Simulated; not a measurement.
Ru (P6/mmm, No. 191): the end point of a relaxation with DFT r2SCAN, scalar-relativistic, plane waves, PAW; the starting structure was generated, so it need not be a known form of this composition.

```cif
data_structure
_symmetry_space_group_name_H-M 'P6/mmm'
_symmetry_Int_Tables_number 191
_cell_length_a 2.6719
_cell_length_b 2.6719
_cell_length_c 2.3848
_cell_angle_alpha 90.000
_cell_angle_beta 90.000
_cell_angle_gamma 120.000
_cell_volume 14.74
loop_
_atom_site_label
_atom_site_type_symbol
_atom_site_symmetry_multiplicity
_atom_site_Wyckoff_symbol
_atom_site_fract_x
_atom_site_fract_y
_atom_site_fract_z
_atom_site_occupancy
Ru1 Ru 1 a 0.00000 0.00000 0.00000 1
```

**What will a HAADF-like image along [001] show? Simulated incoherent Z contrast: every atom adds Z^1.7 spread by a probe of 1.30 Å full width; channelling and multiple scattering are left out. The probe carries 15 % of its weight in a tail 2.5 times as wide. Shot noise, a slight drift and the speckle of an amorphous layer were added.**

The columns repeat on a hexagonal net with a repeat of 2.67 Å (plane group p6mm). All columns are alike (Ru). The shortest distance between visible columns is 2.67 Å in projection. Along the beam the structure repeats every 2.38 Å (by the cell; the image doesn't show it).

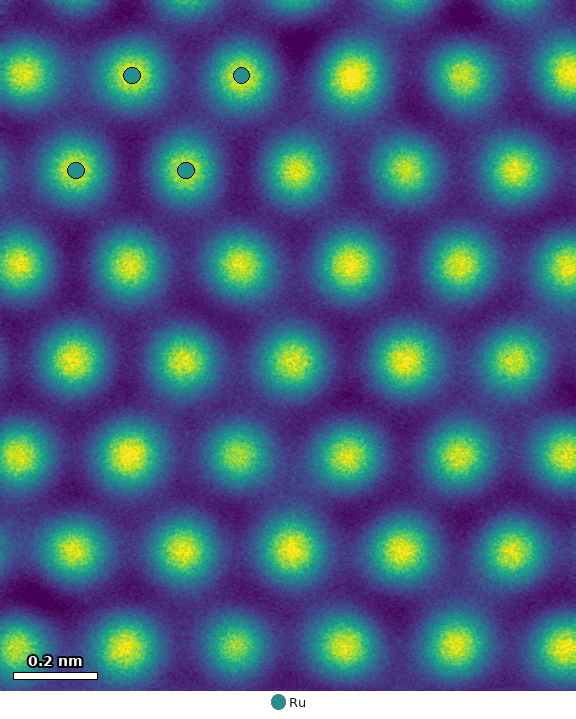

The simulated image, with the columns of the model marked in one corner.

Run time: the r2SCAN cell relaxation behind this needed 1.8 min (wall time) on one thread (processor not recorded). The program was a development build.
